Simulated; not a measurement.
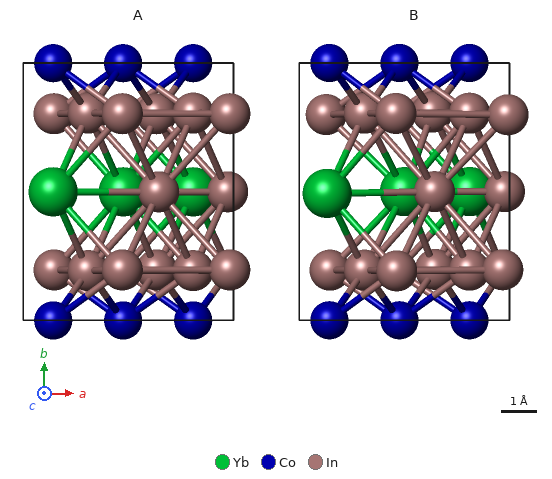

Two geometries of a defect cell of composition Yb3In14Co3, drawn at one scale. One is the start of a relaxation, the other its converged end. The picture is a ball-and-stick view of the cell of the calculation (origin shifted), seen along the c axis.

These are results of an electronic-structure code, DFT PBEsol, scalar-relativistic, plane waves, PAW, not measurements. Settings: plane-wave cutoff 420 eV; k-point mesh 4 × 3 × 4; occupations gaussian; smearing width 0.05 eV; no spin polarisation; atoms relaxed in a fixed cell; force threshold 0.03 eV/Å; at most 40 steps.

> Which one is relaxed?

Structure A is the relaxed one. Atoms near the defect were shaken at random by about 0.05 Å in each direction, so part of the fall in energy undoes that. A Yb atom moves most: 0.15 Å along −a. By element the largest moves are Yb 0.15 Å, In 0.15 Å, Co 0.01 Å. The cell doesn't change. Some distances before and after: In–In 3.415 → 3.254 Å, In–In 2.947 → 3.106 Å, In–Yb 3.028 → 3.177 Å, In–Yb 3.325 → 3.180 Å. After 3 geometry steps the energy has fallen by 0.374 eV per cell of the calculation. The largest force component goes from 1.2 to 0.0087 eV/Å.

Limits of the set-up: the periodic images lie only 6.4 Å apart, so the values are limited by the cell's size; an element that often carries a moment was run without spin polarisation; 4f states are treated without a Hubbard U.

The PBEsol relaxation behind this (20 atoms in its input) took 3 min of wall time on 8 threads of Intel Xeon Platinum 8375C (Ice Lake), with a peak memory of 4.2 GiB. Command: `dft run input.yaml --threads 8 --pin off --max-ram 14336MiB --backend cpu --events-out ev --progress --plain --runs-dir out`. The host was shared, and the program was a development build.
